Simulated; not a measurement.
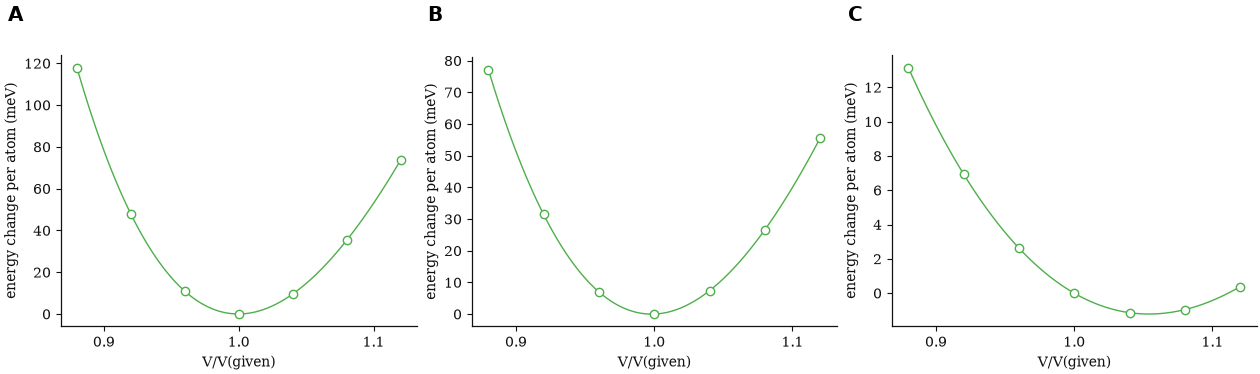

Each panel shows the energy change per atom against V/V(given) for one of these solids: Cs, Fd-3m (No. 227), 149.1 Å³/atom; Cu, P6_3/mmc (No. 194), 10.9 Å³/atom; P, P6_3/mmc (No. 194), 14.0 Å³/atom.

How it was computed, with an electronic-structure code: plane-wave DFT, scalar-relativistic PAW made under PBE with cores redone for the functional, no dispersion; the given relaxed cell is scaled uniformly, energy at zero smearing counts from the unscaled cell, pressure at the given Fermi-Dirac smearing is positive in compression. Level: LDA, no spin polarisation.

Question: Which panel belongs to which solid?

Answer: A is Cu (energy change per atom from 0 meV to 118 meV, V0 10.9 Å³/atom, B0 187 GPa); B is P (energy change per atom from 0.00 meV to 77.18 meV, V0 13.98 Å³/atom, B0 103 GPa); C is Cs (energy change per atom from −1.14 meV to 13.14 meV, V0 157.2 Å³/atom, B0 0.89 GPa).

Run times: 21 timed runs behind this (inputs of 2 to 4 atoms) took 1.6 to 4.5 s of wall time each (median 2.3 s), on 2 threads of Arm Neoverse V1 (where recorded). Some hosts were shared, so the times are rough. The program was a development build.
